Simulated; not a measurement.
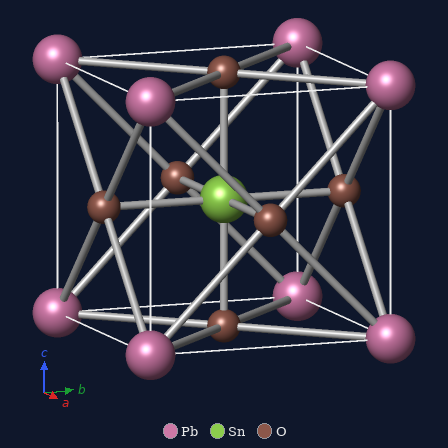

System: SnPbO₃, space group Pm-3m (No. 221) (cell built by us, not taken from a database). The picture shows the cell.

Input file:
```
crystal:
  lattice:
    - [4.0755598193, 0.0, 0.0]
    - [0.0, 4.0755598193, 0.0]
    - [0.0, 0.0, 4.0755598193]
  atoms:
    - { symbol: Pb, position: [0.0, 0.0, 0.0] }
    - { symbol: Sn, position: [0.5, 0.5, 0.5] }
    - { symbol: O, position: [0.5, 0.5, 0.0] }
    - { symbol: O, position: [0.5, 0.0, 0.5] }
    - { symbol: O, position: [0.0, 0.5, 0.5] }
kpoints:
  mp_grid: { grid: [6, 6, 6] }
hamiltonian:
  xc: pbe
scf:
  occupations: { method: fixed }
dielectric: {}
```

Command:
```bash
dft run input.yaml --threads 2 --pin off --max-ram 29491MiB --backend cpu --events-out ev --progress --plain --runs-dir out
```

Computed with an electronic-structure code: Born effective charges by linear response at the zone centre, in units of the proton charge, Cartesian axes of the given cell; DFT, PBE, plane waves, PAW. Level: PBE, no spin polarisation.

| setting | value |
| --- | --- |
| periodic directions | 3 |
| potentials | PAW |
| wave cutoff | 420 eV |
| k mesh | 6×6×6 |

Describe the result: the mean Born effective charge of each atom. The cases: Pb; Sn; O 1; O 2; O 3.

The largest in size is that of Sn, 4.37 e, and the charges add up to 0.00 e. O 1, O 2 and O 3 are equally anisotropic; for O 1: its diagonal components run from −3.26 to −2.52 e. The Born charge xx, in e, is 3.937 for Pb, 4.367 for Sn, −2.521 for O 1, −2.521 for O 2 and −3.261 for O 3. The Born charge zz, in e, is 3.937 for Pb, 4.367 for Sn, −3.261 for O 1, −2.521 for O 2 and −2.521 for O 3.

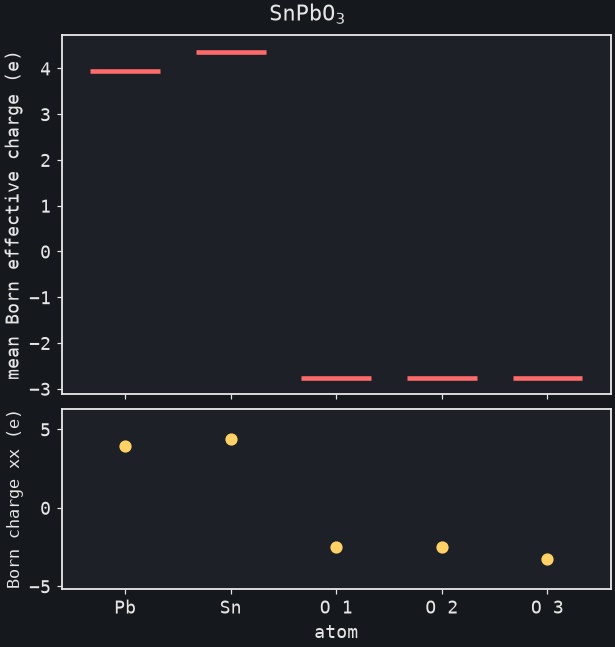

Timing: the run behind this (5 atoms in its input) needed 36 s (wall time) on 2 threads of AMD EPYC 7R13 (Zen 3), with a peak memory of 0.64 GiB. The host was shared, so the time is rough. The program was a development build.
